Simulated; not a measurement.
# AlN: a failed or faulty run and its cure

System: AlN (Pm-3m, 2 atoms in the cell).
Method of run A: DFT, r2SCAN, plane waves, PAW.

The structure was built on a prototype by a generator. The geometry comes from this level: r2SCAN. Text and figures count atoms from 1; the logs count them from 0 in places.

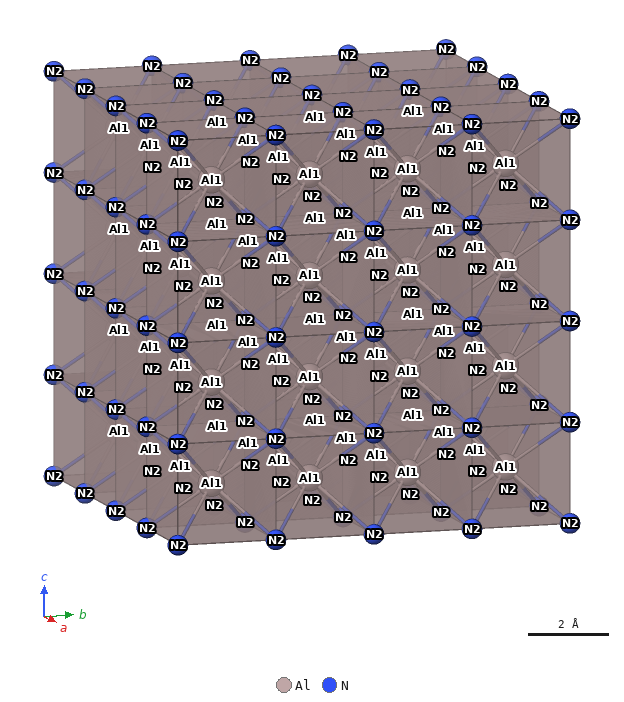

Fig. 1: The structure (polyhedral view of the cell of the calculation, repeated 3 × 3 × 3, seen slightly off an axis; polyhedra are completed across the faces of the cell; atoms are numbered from 1 in the order of the input).

### Input, run A
```yaml
crystal:
  lattice:
    - [2.5854596279, 0.0, 0.0]
    - [0.0, 2.5854596279, 0.0]
    - [0.0, 0.0, 2.5854596279]
  atoms:
    - { symbol: Al, position: [0.0, 0.0, 0.0] }
    - { symbol: "N", position: [0.5, 0.5, 0.5] }
kpoints:
  mp_grid: { grid: [6, 6, 6] }
hamiltonian:
  xc: r2scan
scf:
  occupations: { method: fermi_dirac, width: 0.02 }
  n_extra_bands: 4
  max_iter: 53
output:
  forces: true
  stress: true
  eigenvalues: true
basis:
  ecutwfc: -100
```

Command:
```bash
dft run input.yaml --threads 4 --pin off --max-ram 3686MiB --backend cpu --events-out ev --progress --plain --runs-dir out
```

Hardware: 4 CPU threads, shared host.

### Output (run A)
```
Error: invalid value for `basis.ecutwfc`: must be finite and > 0; got -100 eV
```

Q: What should be changed in this input?

A: Some settings of this run were drawn to be unusual or wrong. The program refused the input: “invalid value for `basis.ecutwfc`: must be finite and > 0; got -100 eV”

A run of the same system that converges differs from this input as follows (lines with − go, lines with + come):
```diff
-  max_iter: 53
-basis:
-  ecutwfc: -100
```

### Output, shortened to warnings, some set-up lines, iterations and results (run B)
```
Basis set: ecut = 500 eV, 461 PW (Γ), exchange–correlation on 80×80×80 points (64 copies of the dense FFT grid, shifted against one another)
Symmetry: 48 space group operations
k-points: 20 of 216
Initial density: superposition of atomic densities (neutral atoms: chi_scale 0, normalization atom), corrected by the library's trained network
[...]
SCF iter   1: F=—  HF=-924.581869 eV  |F-HF|=—  |Δ(HF+E_count)|=         —  Δρ=1.19e-2  dr2=3.21e-2  dr2_τ=1.09e-1  ethr=1.77e-3  ⟨swp⟩=4.8  Hψ=1159  notcnv=0
SCF iter   2: F=—  HF=-924.685539 eV  |F-HF|=—  |Δ(HF+E_count)|=   1.04e-1  Δρ=6.60e-3  dr2=3.09e-3  dr2_τ=7.83e-4  ethr=4.01e-4  ⟨swp⟩=2.5  Hψ=495  notcnv=0
SCF iter   3: F=—  HF=-924.686301 eV  |F-HF|=—  |Δ(HF+E_count)|=   7.63e-4  Δρ=2.71e-3  dr2=6.79e-4  dr2_τ=4.44e-5  ethr=3.86e-5  ⟨swp⟩=3.0  Hψ=314  notcnv=0
SCF iter   4: F=—  HF=-924.686454 eV  |F-HF|=—  |Δ(HF+E_count)|=   1.53e-4  Δρ=4.01e-4  dr2=3.32e-5  dr2_τ=2.09e-6  ethr=8.48e-6  ⟨swp⟩=2.0  Hψ=306  notcnv=0
SCF iter   5: F=—  HF=-924.686449 eV  |F-HF|=—  |Δ(HF+E_count)|=   5.77e-6  Δρ=8.95e-5  dr2=1.41e-6  dr2_τ=1.04e-7  ethr=4.15e-7  ⟨swp⟩=2.2  Hψ=222  notcnv=0
SCF iter   6: F=—  HF=-924.686450 eV  |F-HF|=—  |Δ(HF+E_count)|=   8.76e-7  Δρ=2.77e-5  dr2=1.43e-7  dr2_τ=3.09e-9  ethr=1.76e-8  ⟨swp⟩=2.0  Hψ=236  notcnv=0
SCF iter   7: F=-924.686450 eV  HF=-924.686450 eV  |F-HF|=1.28e-9  |Δ(HF+E_count)|=   4.27e-8  Δρ=4.15e-6  dr2=3.48e-9  dr2_τ=6.21e-11  ethr=1.25e-9  ⟨swp⟩=5.1  Hψ=806  …
SCF 1 converged in 7 iterations: F = -924.686450 eV  dr2 = 3.48e-9
SCF converged after 7 iterations
Free energy (F): -924.686450 eV
Harris-Foulkes:  -924.686450 eV  (|F-HF|=1.28e-9)
Internal energy: -924.684909 eV  (E = F + TS)
E sigma→0 (E₀):  -924.685679 eV
Entropy (-TS):   -0.001540 eV (-0.770 meV/atom)
Fermi energy:    12.603804 eV
--- Per-component energies (eV) ---
  E_band       = 38.431801
  E_kinetic    = 159.649775
  E_local      = -164.867851  (includes V_loc(G=0)·N_el)
  E_nonlocal   = 53.495161
  E_hartree    = 62.553659
  E_xc         = -98.564944
  E_vxc        = -119.484174  (∫ρ·V_xc dr)
  E_paw        = -601.227420  (= ΣΔE_a)
  E_vpaw       = -22.154875  (= ΣTr[D̂ρ^β])
  E_aug_tail   = 0.000025  (compensation charges beyond the density's cutoff)
  E_vtau       = 6.687304  (kinetic-family band-sum trace: ∫τ·v_τ [+ j·A + Jᵃ·Aᵃ] dr)
  E_ewald      = -335.633641
  E_core_change = -0.089673  (= ΣΔE_core)
  E_smearing   = -0.001540  (= −TS)
  E_closure    = -0.000000  (closes the sum)
  Σ components = -924.686450   (vs F -924.686450, Δ=0.00e0)
--- Forces (eV/Å), atoms counted from 1 ---
  atom   1  Al     0.00000000     0.00000000    -0.00000000
  atom   2  N      0.00000000    -0.00000000    -0.00000000
  max |Σ_I F_I| component: 3.96e-30 eV/Å
--- Stress (GPa, compression-positive) ---
       -0.389390      -0.000000       0.000000
        0.000000      -0.389390       0.000000
       -0.000000       0.000000      -0.389390
  P = ⅓ Tr σ = -0.3894 GPa (-3.894 kbar)
```

### The two runs side by side

| quantity | run A | run B |
| --- | --- | --- |
| outcome | refused | converged |
| free energy per atom (eV) | – | −462.3432 |
| gap on the mesh (eV) | – | 0.00 |
| pressure (GPa) | – | −0.39 |
| volume per atom (Å³) | – | 8.64 |
| largest force (eV/Å) | – | 0.000 |
| SCF iterations | – | 7 |
| irreducible k-points | – | 20 |
| plane waves at Γ | – | 461 |
